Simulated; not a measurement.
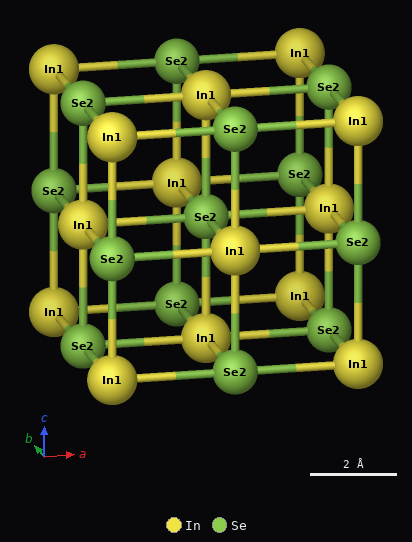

The structure as given in the input (ball-and-stick view of the cell 4 times as large as that of the calculation, set on its symmetry axes, seen at an oblique angle; atoms are numbered from 1 in the order of the input). Near neighbours in the crystal (not all of them lie inside the picture): In has 6 Se at 2.96 Å; Se has 6 In at 2.96 Å.

**InSe: single-point calculation**

InSe (Fm-3m, 2 atoms in the cell), computed with DFT, PBE, plane waves, PAW, no spin polarisation.

The structure was made by a generator, so it may or may not be a known phase. Some settings of this run were made unusual or wrong on purpose. Figures and captions count atoms from 1; the log counts them from 0 in places.

**Input file**
```yaml
crystal:
  lattice:
    - [0.0, 2.9634847124, 2.9634847124]
    - [2.9634847124, 0.0, 2.9634847124]
    - [2.9634847124, 2.9634847124, 0.0]
  atoms:
    - { symbol: In, position: [0.0, 0.0, 0.0] }
    - { symbol: Se, position: [0.5, 0.5, 0.5] }
basis:
  ecutwfc: 420
  ecutrho_ratio: 2
kpoints:
  mp_grid: { grid: [16, 16, 16] }
hamiltonian:
  xc: pbe
scf:
  occupations: { method: gaussian, width: 0.1 }
  max_iter: 60
output:
  forces: true
  eigenvalues: true
  stress: true
```

Hardware: 1 thread of Intel Xeon @ 2.50GHz (Skylake/Cascade Lake), 32 GiB of memory available, shared host.

Launched with:
```bash
dft run input.yaml --threads 1 --pin off --max-ram 3072MiB --backend cpu --events-out ev --progress --plain --runs-dir out
```

**The program's output**
```
Warning: basis.ecutrho_ratio = 2 (ecutrho = 840 eV) is below the records' recommended 1680 eV
settings of this run that can trade accuracy for cost: basis.ecutrho_ratio < 4. Do not mix this run's numbers with those of runs without the same settings; the input reference describes each key
Engine: dft, x86_64-unknown-linux-gnu
Pseudopotentials: kind: paw
Pseudopotential: In, paw, valence charge 13, recommended cutoff 420 eV (normal), In.paw
Pseudopotential: Se, paw, valence charge 16, recommended cutoff 420 eV (normal), Se.paw
Functional definition: PBE
  parameter kappa = 0.804
  parameter beta = 0.06672455060314922
  exchange = pbe_x(kappa = kappa, mu = beta*pi^2/3)
  correlation = pbe_c(beta = beta)
Crystal: 2 atoms, lattice volume = 52.052 Å³
Basis set: ecut = 420 eV, 965 PW (Γ), exchange–correlation on 48×48×48 points (8 copies of the dense FFT grid, shifted against one another)
Bands: 19, of which v1, the nominal top of the filled ones, is band 15 counted from 1 (14 counted from 0)
Symmetry: 48 space group operations
Space group: Fm-3m (ITA 225), of the structure as read, at distance tolerance 3.7e-5 Å
k-points: 145 of 4096
Non-local potential: In, projectors of the file, l = 0: 2, l = 1: 2, l = 2: 2, l = 3: 2
Non-local potential: Se, projectors of the file, l = 0: 2, l = 1: 2, l = 2: 3, l = 3: 1
PAW form: soft (Blöchl's): semilocal exchange-correlation on the pseudo side does not see the compensation charge
PAW one-centre angular grid: In, 590 points (default); XC on 64 Gauss nodes
PAW one-centre angular grid: Se, 590 points (default); XC on 64 Gauss nodes
Initial density: superposition of atomic densities (neutral atoms: chi_scale 0, normalization atom), corrected by the library's trained network
Initial wavefunctions: pseudopotential atomic-orbital guess
Functional: x = pbe(κ = 0.804, μ = 0.2195149727645171), c = pbe(β = 0.06672455060314922)
SCF iter   1: F=—  HF=-11067.800727 eV  |F-HF|=—  |Δ(HF+E_count)|=         —  Δρ=6.84e-4  dr2=1.65e-4  ethr=1.77e-3  ⟨swp⟩=5.5  Hψ=13083  notcnv=0
preconditioner: auto → Kerker (q_TF=auto, 2.475 Å⁻¹)  [metal: Δε(μ)=0.064 eV  Ē_g=14.870 eV  σ=0.100 eV  W_gap=0.35  n_scr=14 (ndim 8)  ℏωp=22.4 eV  f_vac=0.022  D(μ)=0.90/eV (n_scr^D=0)]
SCF iter   2: F=—  HF=-11067.799926 eV  |F-HF|=—  |Δ(HF+E_count)|=   8.01e-4  Δρ=4.54e-4  dr2=6.25e-5  ethr=5.69e-7  ⟨swp⟩=2.1  Hψ=6006  notcnv=0
SCF iter   3: F=—  HF=-11067.799940 eV  |F-HF|=—  |Δ(HF+E_count)|=   1.43e-5  Δρ=2.50e-4  dr2=1.82e-5  ethr=2.15e-7  ⟨swp⟩=2.0  Hψ=4836  notcnv=0
SCF iter   4: F=—  HF=-11067.799958 eV  |F-HF|=—  |Δ(HF+E_count)|=   1.77e-5  Δρ=4.43e-5  dr2=1.09e-6  ethr=6.28e-8  ⟨swp⟩=2.0  Hψ=4111  notcnv=0
SCF iter   5: F=—  HF=-11067.799959 eV  |F-HF|=—  |Δ(HF+E_count)|=   7.20e-7  Δρ=3.02e-5  dr2=5.04e-7  ethr=3.76e-9  ⟨swp⟩=2.0  Hψ=4836  notcnv=0
SCF iter   6: F=-11067.799959 eV  HF=-11067.799959 eV  |F-HF|=3.11e-8  |Δ(HF+E_count)|=   5.96e-8  Δρ=6.39e-6  dr2=2.61e-8  ethr=3.45e-10  ⟨swp⟩=3.6  Hψ=11955  notcnv=0
SCF 1 converged in 6 iterations: F = -11067.799959 eV  dr2 = 2.61e-8
  greatest PAW one-centre occupation: 1.000 electrons in one spin orbital (limit 2), on the Se atom at site 1 (counted from 0), in its partial waves of l = 2
```

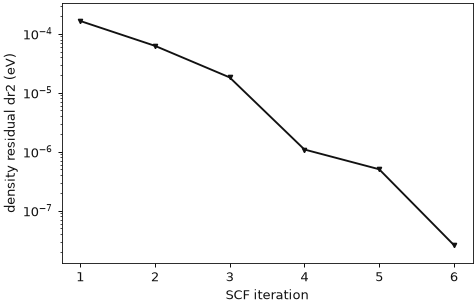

Convergence of the self-consistent field: density residual dr2 against the SCF iteration. The residual falls at every step.

```
SCF converged after 6 iterations
Free energy (F): -11067.799959 eV
Harris-Foulkes:  -11067.799959 eV  (|F-HF|=3.11e-8)
Internal energy: -11067.795459 eV  (E = F + TS)
E sigma→0 (E₀):  -11067.797709 eV
Entropy (-TS):   -0.004500 eV (-2.250 meV/atom)
Fermi energy:    9.177201 eV
--- Per-component energies (eV) ---
  E_band       = -410.814651
  E_kinetic    = 359.085378
  E_local      = -3530.792133  (includes V_loc(G=0)·N_el)
  E_nonlocal   = -228.442933
  E_hartree    = 1634.315307
  E_xc         = -319.535927
  E_vxc        = -197.312590  (∫ρ·V_xc dr)
  E_paw        = -6064.673980  (= ΣΔE_a)
  E_vpaw       = -81.944307  (= ΣTr[D̂ρ^β])
  E_aug_tail   = -0.034058  (compensation charges beyond the density's cutoff)
  E_ewald      = -2917.717113
  E_smearing   = -0.004500  (= −TS)
  E_closure    = 0.000000  (closes the sum)
  Σ components = -11067.799959   (vs F -11067.799959, Δ=0.00e0)
--- Forces (eV/Å), atoms counted from 1 ---
  atom   1  In     0.00000000     0.00000000    -0.00000000
  atom   2  Se    -0.00000000     0.00000000    -0.00000000
  max |Σ_I F_I| component: 3.74e-24 eV/Å
--- Stress (GPa, compression-positive) ---
        0.089583      -0.000000       0.000000
        0.000000       0.089583      -0.000000
       -0.000000      -0.000000       0.089583
  P = ⅓ Tr σ = 0.0896 GPa (0.896 kbar)
--- Band table (eV; the first three rows and the last of 145) ---
  k-point 0: bands = ["-38.7801", "-38.7801", "-38.7789", "-38.7789", "-38.7789", "-5.4775", "-5.4775", "-5.4704", "-5.4704", "-5.4704", "-4.7760", "6.1160", "7.1058", "7.1058", "7.1058", "15.4790", "15.4790", "15.4790", "15.6759"]
  k-point 1: bands = ["-38.7801", "-38.7801", "-38.7789", "-38.7789", "-38.7789", "-5.4787", "-5.4787", "-5.4704", "-5.4692", "-5.4692", "-4.7502", "5.7005", "7.1116", "7.1116", "7.5068", "14.8654", "15.0878", "15.0878", "15.8614"]
  k-point 2: bands = ["-38.7801", "-38.7801", "-38.7789", "-38.7789", "-38.7789", "-5.4827", "-5.4827", "-5.4704", "-5.4650", "-5.4650", "-4.6750", "5.0155", "7.1291", "7.1291", "8.1451", "14.0772", "14.4354", "14.4354", "15.9622"]
  k-point 144: bands = ["-38.7801", "-38.7800", "-38.7789", "-38.7789", "-38.7788", "-5.7689", "-5.4844", "-5.4567", "-5.4567", "-5.4128", "-3.3230", "3.8978", "4.6744", "4.6744", "9.2775", "12.2143", "14.5520", "14.5520", "17.9573"]
settings of this run that can trade accuracy for cost: basis.ecutrho_ratio < 4. Do not mix this run's numbers with those of runs without the same settings; the input reference describes each key
```

**What the run reported**

| quantity | value |
| --- | --- |
| outcome | converged |
| space group (tolerance 0.01 Å) | Fm-3m (225) |
| electrons treated | 29 |
| free energy | −11067.8000 eV |
| Fermi energy | 9.177 eV |
| gap on the k-point mesh | none (metallic) |
| pressure | 0.09 GPa |
| largest force (length of the vector) | under 0.001 eV/Å |
| wall time | 23 s |
| peak memory | 0.47 GiB |

**Diagnosis**

The input was spoiled on purpose: a density cutoff below the usual four times the waves' (`basis.ecutrho_ratio`). The density grid cannot represent the products of the waves. The run converged all the same; its numbers are those of the faulty input and shouldn't be used. Warnings of the run: the cutoff is below the recommended one.
